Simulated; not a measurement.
System: Cd, space group P6/mmm (No. 191).

The given structure:
```xyz
3
Lattice="5.2247 0.0000 0.0000 -2.6124 4.5248 0.0000 0.0000 0.0000 3.1511" Properties=species:S:1:pos:R:3 pbc="T T T"
Cd    5.2247    0.0000    0.0000
Cd    0.0000    3.0165    1.5755
Cd    2.6124    1.5083    1.5755
```

One of the inputs:
```
crystal:
  lattice:
    - [5.1541236117, 0.0, 0.0]
    - [-2.5770618058, 4.463601982, 0.0]
    - [0.0, 0.0, 3.1084719004]
  atoms:
    - { symbol: Cd, position: [1.0, 0.0, 0.0] }
    - { symbol: Cd, position: [0.3333333333, 0.6666666667, 0.5] }
    - { symbol: Cd, position: [0.6666666667, 0.3333333333, 0.5] }
hamiltonian:
  xc: revpbe
  pseudopotentials:
    kind: paw
    paw:
      Cd: "pseudopotentials/Cd.paw"
basis:
  ecutwfc: 420
  fft_grid_basis: typed
kpoints:
  mp_grid: { grid: [8, 8, 11], shift: [0, 0, 0] }
magnetization:
  spin_polarized: false
scf:
  occupations: { method: fermi_dirac, width: 0.1 }
  lower_state_search: "off"
output:
  stress: true
```

Method: plane-wave DFT, scalar-relativistic PAW made under PBE with cores redone for the functional, no dispersion; the given relaxed cell is scaled uniformly, energy at zero smearing counts from the unscaled cell, pressure at the given Fermi-Dirac smearing is positive in compression. Level: revPBE, no spin polarisation.

- wave cutoff: 420 eV
- smearing width: 0.1 eV
- k mesh: 8×8×11

V(given) is 24.83 Å³/atom.

Describe the result: the energy change per atom against V/V(given). The V/V(given) takes the values 0.88, 0.92, 0.96, 1.00, 1.04, 1.08, 1.12.

A third-order Birch–Murnaghan fit gives V0 = 24.86 Å³/atom, B0 = 26.9 GPa. The energy change per atom is 43.13 meV at V/V(given) 0.88 and 21.74 meV at 1.12; the lowest computed point is at V/V(given) 1.00 (0.00 meV), in a single well.

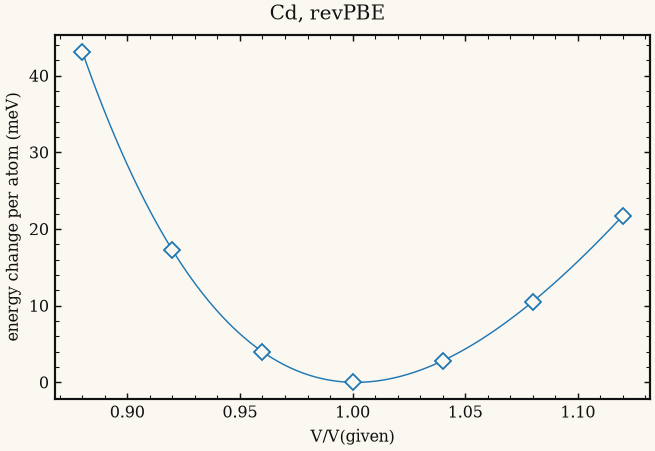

Timing: 7 timed runs behind this (revPBE equation of state; inputs of 3 atoms) needed 3 to 5 s of wall time each (median 3.3 s), on 2 threads (processor not recorded). The program was a development build.
